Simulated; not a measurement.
## ZnO: a changed input and its effect

System: ZnO (P2₁, 4 atoms in the cell).
Method of the first run: DFT, PBE, plane waves, PAW, no spin polarisation.

The structure was built on a prototype by a generator. The geometry comes from this level: r2SCAN (a point of a series of strains). Text and figures count atoms from 1; the logs count them from 0 in places.

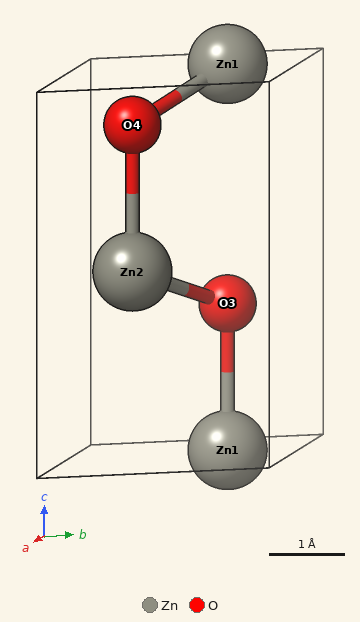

**Figure 1.** The input geometry (ball-and-stick view of the cell of the calculation, seen slightly off an axis; atoms are numbered from 1 in the order of the input).

**The input, the first run**
```yaml
crystal:
  lattice:
    - [3.2353408614, -0.0242650564, 0.0]
    - [-1.638684586, 2.8140199041, 0.0]
    - [0.0, 0.0, 5.2109518227]
  atoms:
    - { symbol: Zn, position: [0.3352233762, 0.6666564399, -0.0023341813] }
    - { symbol: Zn, position: [0.6647766238, 0.3333435601, 0.4976658187] }
    - { symbol: O, position: [0.3359205286, 0.6667448033, 0.3773341813] }
    - { symbol: O, position: [0.6640794714, 0.3332551967, 0.8773341813] }
kpoints:
  mp_grid: { grid: [12, 12, 6] }
  band_path:
    path:
      - [0.0, 0.0, 0.0]
      - [0.5, 0.0, 0.0]
      - [0.3333333333, 0.3333333333, 0.0]
      - [0.0, 0.0, 0.5]
      - [0.5, 0.0, 0.5]
      - [0.3333333333, 0.3333333333, 0.5]
    npoints: 1
hamiltonian:
  xc: pbe
scf:
  occupations: { method: fermi_dirac, width: 0.02 }
  n_extra_bands: 5
output:
  forces: true
  stress: true
  eigenvalues: true
```

Hardware: 2 threads of an x86-64 CPU, shared host.

**Output, shortened to warnings, some set-up lines, iterations and results (the first run)**
```
Basis set: ecut = 420 eV, 945 PW (Γ), exchange–correlation on 48×48×72 points (8 copies of the dense FFT grid, shifted against one another)
Symmetry: 2 space group operations
k-points: 296 of 864 (time reversal used)
Initial density: superposition of atomic densities (neutral atoms: chi_scale 0, normalization atom), corrected by the library's trained network
[...]
SCF iter   1: F=—  HF=-7773.652792 eV  |F-HF|=—  |Δ(HF+E_count)|=         —  Δρ=6.76e-4  dr2=6.44e-5  ethr=1.77e-3  ⟨swp⟩=6.0  Hψ=31198  notcnv=0
SCF iter   2: F=—  HF=-7773.653962 eV  |F-HF|=—  |Δ(HF+E_count)|=   1.17e-3  Δρ=4.09e-4  dr2=2.67e-5  ethr=1.79e-7  ⟨swp⟩=2.9  Hψ=17150  notcnv=0  defer=18
SCF iter   3: F=—  HF=-7773.654044 eV  |F-HF|=—  |Δ(HF+E_count)|=   8.26e-5  Δρ=2.29e-4  dr2=1.07e-5  ethr=7.41e-8  ⟨swp⟩=2.0  Hψ=11247  notcnv=0  defer=18
SCF iter   4: F=—  HF=-7773.654086 eV  |F-HF|=—  |Δ(HF+E_count)|=   4.21e-5  Δρ=7.61e-5  dr2=1.91e-6  ethr=2.97e-8  ⟨swp⟩=2.0  Hψ=11593  notcnv=0  defer=18
SCF iter   5: F=—  HF=-7773.654087 eV  |F-HF|=—  |Δ(HF+E_count)|=   8.16e-7  Δρ=2.01e-5  dr2=1.49e-7  ethr=5.30e-9  ⟨swp⟩=2.0  Hψ=11320  notcnv=0  defer=18
SCF iter   6: F=-7773.654087 eV  HF=-7773.654087 eV  |F-HF|=7.66e-8  |Δ(HF+E_count)|=   1.48e-7  Δρ=9.73e-6  dr2=2.78e-8  ethr=2.78e-10  ⟨swp⟩=6.5  Hψ=30356  notcnv=0
SCF 1 converged in 6 iterations: F = -7773.654087 eV  dr2 = 2.78e-8
NSCF: frozen V_eff on 6 k-points
SCF converged after 6 iterations
Free energy (F): -7773.654087 eV
Harris-Foulkes:  -7773.654087 eV  (|F-HF|=7.66e-8)
Internal energy: -7773.654087 eV  (E = F + TS)
E sigma→0 (E₀):  -7773.654087 eV
Fermi energy:    7.760680 eV
--- Per-component energies (eV) ---
  E_band       = 68.847029
  E_kinetic    = 612.394431
  E_local      = -3991.318653  (includes V_loc(G=0)·N_el)
  E_nonlocal   = 1335.446593
  E_hartree    = 1640.919762
  E_xc         = -420.214877
  E_vxc        = -290.213668  (∫ρ·V_xc dr)
  E_paw        = -3980.477069  (= ΣΔE_a)
  E_vpaw       = -879.306451  (= ΣTr[D̂ρ^β])
  E_aug_tail   = 0.004211  (compensation charges beyond the density's cutoff)
  E_ewald      = -2970.408485
  E_smearing   = -0.000000  (= −TS)
  E_closure    = -0.000000  (closes the sum)
  Σ components = -7773.654087   (vs F -7773.654087, Δ=0.00e0)
--- Forces (eV/Å), atoms counted from 1 ---
  atom   1  Zn     0.00151982     0.00007855     0.00194858
  atom   2  Zn    -0.00151982    -0.00007855     0.00194858
  atom   3  O      0.00492472     0.00000221    -0.00195873
  atom   4  O     -0.00492472    -0.00000221    -0.00195873
  max |Σ_I F_I| component: 2.03e-5 eV/Å
--- Stress (GPa, compression-positive) ---
        5.996749       0.556993       0.000000
        0.556993       6.014744       0.000000
        0.000000       0.000000       6.162893
  P = ⅓ Tr σ = 6.0581 GPa (60.581 kbar)
```

The input of the second run differs as follows (lines with − go, lines with + come):
```diff
-  xc: pbe
+  xc: r2scan
-  occupations: { method: fermi_dirac, width: 0.02 }
+  occupations: { method: fixed }
```

How does the second run compare with the first run?

The total energies belong to different methods, so their difference says nothing on which is more stable or more accurate. The gap on the mesh goes from 0.79 to 1.22 eV. The pressure goes from 6.06 to −0.01 GPa. The functional changes from PBE to r2SCAN. The SCF takes 8 iterations against 6. The default cutoff goes from 420 to 500 eV with the change. The plane waves at Γ go from 945 to 1181.

**Output, shortened to warnings, some set-up lines, iterations and results (the second run)**
```
Basis set: ecut = 500 eV, 1181 PW (Γ), exchange–correlation on 96×96×160 points (64 copies of the dense FFT grid, shifted against one another)
Symmetry: 2 space group operations
k-points: 296 of 864 (time reversal used)
Initial density: superposition of atomic densities (neutral atoms: chi_scale 0, normalization atom), corrected by the library's trained network
[...]
SCF iter   1: F=—  HF=-7789.830767 eV  |F-HF|=—  |Δ(HF+E_count)|=         —  Δρ=2.03e-2  dr2=9.46e-2  dr2_τ=1.00e-1  ethr=1.77e-3  ⟨swp⟩=4.9  Hψ=26403  notcnv=0  defer=853
SCF iter   2: F=—  HF=-7789.855250 eV  |F-HF|=—  |Δ(HF+E_count)|=   2.45e-2  Δρ=4.90e-3  dr2=9.20e-3  dr2_τ=6.77e-4  ethr=2.63e-4  ⟨swp⟩=2.2  Hψ=14633  notcnv=0  defer=843
SCF iter   3: F=—  HF=-7789.852664 eV  |F-HF|=—  |Δ(HF+E_count)|=   2.59e-3  Δρ=4.75e-3  dr2=5.29e-3  dr2_τ=2.13e-4  ethr=2.56e-5  ⟨swp⟩=2.0  Hψ=11841  notcnv=0  defer=888
SCF iter   4: F=—  HF=-7789.851509 eV  |F-HF|=—  |Δ(HF+E_count)|=   1.15e-3  Δρ=5.38e-4  dr2=1.09e-4  dr2_τ=2.73e-5  ethr=1.47e-5  ⟨swp⟩=3.0  Hψ=11739  notcnv=0  defer=888
SCF iter   5: F=—  HF=-7789.851580 eV  |F-HF|=—  |Δ(HF+E_count)|=   7.06e-5  Δρ=2.88e-4  dr2=2.22e-5  dr2_τ=1.96e-6  ethr=3.04e-7  ⟨swp⟩=2.5  Hψ=11963  notcnv=0  defer=566
SCF iter   6: F=—  HF=-7789.851603 eV  |F-HF|=—  |Δ(HF+E_count)|=   2.34e-5  Δρ=4.52e-5  dr2=1.18e-6  dr2_τ=1.99e-8  ethr=6.16e-8  ⟨swp⟩=2.0  Hψ=10444  notcnv=0  defer=296
SCF iter   7: F=—  HF=-7789.851604 eV  |F-HF|=—  |Δ(HF+E_count)|=   3.90e-7  Δρ=1.66e-5  dr2=1.09e-7  dr2_τ=7.82e-9  ethr=3.29e-9  ⟨swp⟩=2.0  Hψ=11213  notcnv=0  defer=296
SCF iter   8: F=-7789.851604 eV  HF=-7789.851604 eV  |F-HF|=3.99e-8  |Δ(HF+E_count)|=   2.13e-8  Δρ=1.08e-5  dr2=5.33e-8  dr2_τ=4.13e-9  ethr=2.78e-10  ⟨swp⟩=8.8  Hψ=33833  …
SCF 1 converged in 8 iterations: F = -7789.851604 eV  dr2 = 5.33e-8
NSCF: frozen V_eff on 6 k-points
SCF converged after 8 iterations
Free energy (F): -7789.851604 eV
Harris-Foulkes:  -7789.851604 eV  (|F-HF|=3.99e-8)
Internal energy: -7789.851604 eV  (E = F + TS)
E sigma→0 (E₀):  -7789.851604 eV
Fermi energy:    6.985534 eV
--- Per-component energies (eV) ---
  E_band       = 49.672341
  E_kinetic    = 612.814327
  E_local      = -4005.656609  (includes V_loc(G=0)·N_el)
  E_nonlocal   = 1342.598127
  E_hartree    = 1653.058355
  E_xc         = -392.761882
  E_vxc        = -315.764046  (∫ρ·V_xc dr)
  E_paw        = -4029.068110  (= ΣΔE_a)
  E_vpaw       = -909.576691  (= ΣTr[D̂ρ^β])
  E_aug_tail   = 0.001793  (compensation charges beyond the density's cutoff)
  E_vtau       = 19.146984  (kinetic-family band-sum trace: ∫τ·v_τ [+ j·A + Jᵃ·Aᵃ] dr)
  E_ewald      = -2970.408485
  E_core_change = -0.429119  (= ΣΔE_core)
  E_smearing   = -0.000000  (= −TS)
  E_closure    = 0.000000  (closes the sum)
  Σ components = -7789.851604   (vs F -7789.851604, Δ=0.00e0)
--- Forces (eV/Å), atoms counted from 1 ---
  atom   1  Zn    -0.00189162     0.00012063    -0.00013465
  atom   2  Zn     0.00189162    -0.00012063    -0.00013465
  atom   3  O      0.00084481    -0.00000042     0.00004333
  atom   4  O     -0.00084481     0.00000042     0.00004333
  max |Σ_I F_I| component: 1.83e-4 eV/Å
--- Stress (GPa, compression-positive) ---
       -0.026727       0.607495       0.000000
        0.607495      -0.005469       0.000000
        0.000000       0.000000      -0.002285
  P = ⅓ Tr σ = -0.0115 GPa (-0.115 kbar)
```

**The two runs side by side**

| quantity | the first run | the second run |
| --- | --- | --- |
| outcome | converged | converged |
| free energy per atom (eV) | −1943.4135 | −1947.4629 |
| gap on the mesh (eV) | 0.79 | 1.22 |
| pressure (GPa) | 6.06 | −0.01 |
| largest force (eV/Å) | 0.005 | 0.002 |
| SCF iterations | 6 | 8 |
| irreducible k-points | 296 | 296 |
| plane waves at Γ | 945 | 1181 |
| wall time (shared host) | 16 s | 40 s |

For the first run: The cell is under a pressure of 6.1 GPa at this level, so it is not at its volume of zero pressure.
